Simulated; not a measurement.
## Electronic structure of HfSi3O8 in real space

```xyz
12
Lattice="4.3637 -0.1703 0.0000 0.0000 0.0000 -5.0965 -0.1712 4.6995 0.0000" Properties=species:S:1:pos:R:3 pbc="T T T"
Hf    0.0000    0.0000   -4.8716
Si   -0.0855    2.3498   -2.9966
Si    2.1819   -0.0852   -2.1076
Si    2.0963    2.2646   -0.4968
O     3.2952    0.6844   -3.1534
O     3.2183    2.8466   -4.3410
O     1.0215    1.4497   -1.8070
O     1.2599    3.7193   -0.7521
O     0.8975    3.8449   -3.1533
O     0.9743    1.6827   -4.3411
O     2.9328    0.8100   -0.7521
O     3.1712    3.0796   -1.8070
```

Space group P2; a cell that goes back to a database of computed crystals (as listed there, or changed since), not necessarily the ambient phase; started from the polar orthorhombic host prototype, which need not be the ambient phase; computed pressure about 8 GPa in this cell.

Method: DFT, PBE with spin-orbit coupling, plane waves, PAW.

The density is the valence pseudo-density of a PAW calculation; it isn't the true density close to the nuclei.

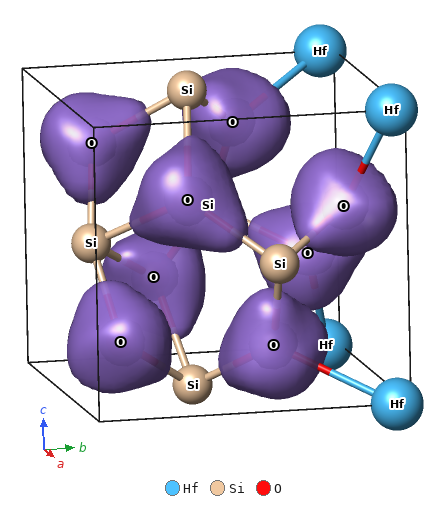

Figure 1. Isosurface of the ELF at 0.7 (purple), seen slightly off an axis. Core shells and regions of very low density are left out. Sticks mark near contacts.

What do the ELF domains correspond to?

At this value the surface marks out eight regions on O in which the atom's valence shell and bonds are merged, counted in one cell of 12 atoms. Any copies at cell faces, edges or corners count once. Profiles from the grid: Si–O (1.70 Å): the ELF peaks at about 0.85 between the atoms. Hf–O (1.99 Å): the ELF peaks at about 0.85 in the valence shell of O, 0.6 Å from its nucleus, and drops to about 0.20 between the two atoms; no shared electron pair shows on this line.

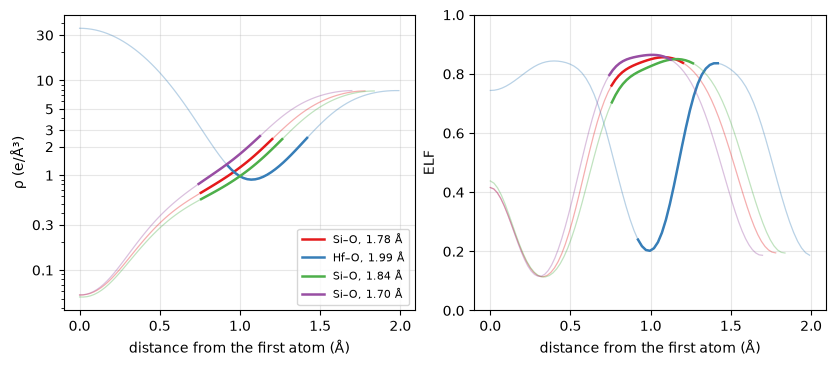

Figure 2. Valence charge density (pseudo) and ELF along straight lines between neighbouring atoms. Thin, pale parts lie inside the atomic spheres.

Compare the contacts.

Si–O (1.78 Å): ρ is about 0.9 e/Å³ halfway; the ELF peaks at about 0.85 between the atoms.
Hf–O (1.99 Å): ρ is about 0.99 e/Å³ halfway; the ELF peaks at about 0.85 in the valence shell of O, 0.6 Å from its nucleus, and drops to about 0.20 between the two atoms (no shared electron pair shows on this line).
Si–O (1.84 Å): ρ at the midpoint is about 0.8 e/Å³; the ELF peaks at about 0.85 between the atoms.
Si–O (1.70 Å): ρ is about 1.1 e/Å³ halfway; the ELF peaks at about 0.85 between the atoms.

Metal or insulator at this level of theory?

It is gapped, with a Kohn–Sham gap of 4.7 eV at the computed k-points (the band edges may lie off the mesh, which would make the gap smaller).

Time and hardware: the run behind this (12 atoms in its input) took 97 s of wall time on one NVIDIA H100 GPU, with 2 threads of AMD EPYC 7R13 (Zen 3). The machine was shared, so the time is rough. The program was a development build.
